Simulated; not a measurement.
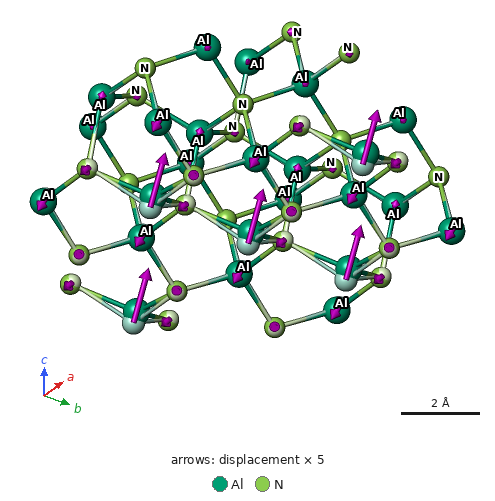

A relaxation of a slab of composition Al₁₆N₁₆. The starting structure is drawn faded, the final one solid; purple arrows show the displacements, magnified 5 times.

Style: ball-and-stick. Shown: the atoms within 5.8 Å of the atom that moves most (axes of the 1 × 3 repeat of the cell, outlined in the plane, without the vacuum (origin shifted)), from a free direction.

Computed with DFT, PBEsol, PAW, plane waves. (plane-wave cutoff 420 eV; k-point mesh 4 × 6 × 1; no spin polarisation; atoms relaxed in a fixed cell; force threshold 0.03 eV/Å; at most 80 steps)

What did the optimiser do to the structure, and how much energy did it gain?

Over 4 accepted moves (5 points after the start) the energy falls by 1.386 eV per cell of the calculation. The largest force component goes from 2.4 to 0.024 eV/Å. 1 step only repeated the SCF at the same geometry. An Al atom moves most relative to the structure's centre: 0.30 Å at 33° to the normal (+c side). Largest moves by element: Al 0.30 Å, N 0.07 Å. The cell stays as it was. Among the contacts that change: Al–N 1.951 → 1.768 Å, Al–N 1.923 → 1.833 Å, Al–N 1.876 → 1.947 Å, Al–N 1.906 → 1.960 Å. Bond angles that change, for instance: Al–N–Al 112.9° → 101.2°, N–Al–N 105.1° → 116.5°, Al–N–Al 112.1° → 101.2°.

Time and hardware: the run behind this (32 atoms in its input, 3 SCF iterations) took 5.5 s (wall time) on one NVIDIA GB200 GPU, with 8 threads of Arm Neoverse V2. The command was `dft run in.yaml --threads 8 --pin off --max-ram 118750MiB --runs-dir r --events-out ev --progress --plain --backend cuda --devices 0, --max-vram 170GiB`. The host was shared, and the program was a development build.
